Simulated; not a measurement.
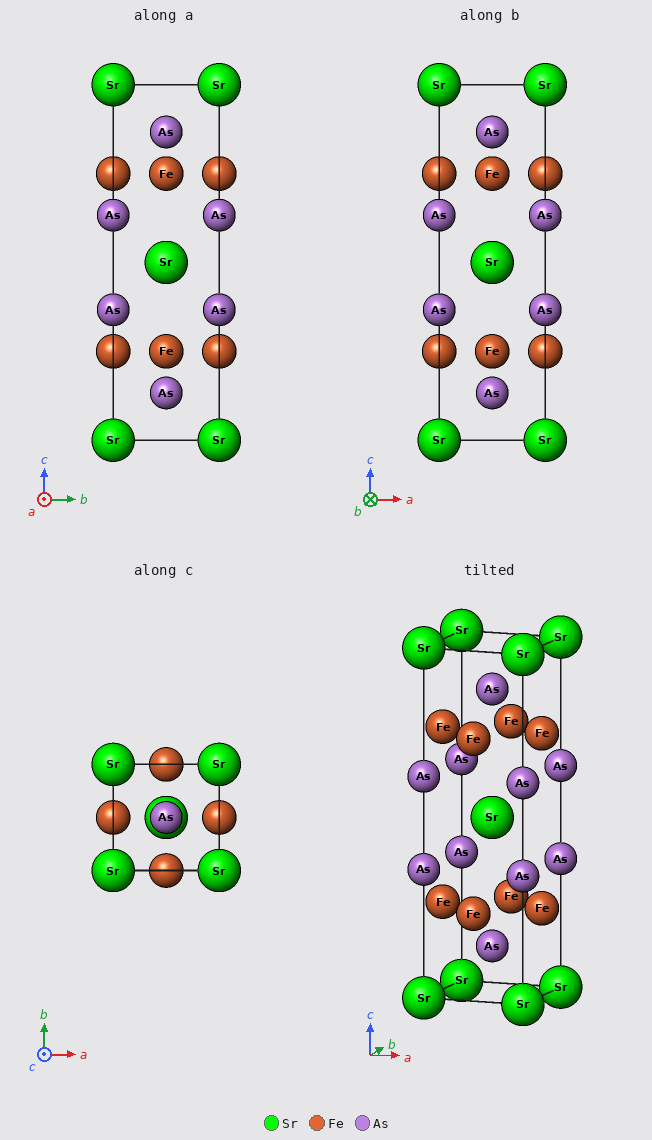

Spheres-only model, viewed along the a axis, along the b axis, along the c axis and slightly off an axis. Lines trace the edges of the conventional unit cell.

Lattice parameters: a = 3.882 Å, b = 3.882 Å, c = 13.008 Å, α = 90.00°, β = 90.00°, γ = 90.00°.

**Set out the cell and atoms as a table of Wyckoff sites, with free fractional coordinates to two decimals.**

Space group I4/mmm (No. 139).
```csv
atom,site,x,y,z
Sr,2a,0.00,0.00,0.00
Fe,4d,0.00,0.50,0.25
As,4e,0.00,0.00,0.37
```

The cell started as a structure type known for this compound. It was relaxed at fixed volume with DFT r2SCAN, scalar-relativistic, plane waves, PAW.

Time and hardware: the r2SCAN fixed-volume relaxation behind this (5 atoms in its input) needed 2.4 min of wall time on 4 threads of Arm Neoverse V1, with a peak memory of 1.3 GiB. The host was shared, and the program was a development build.
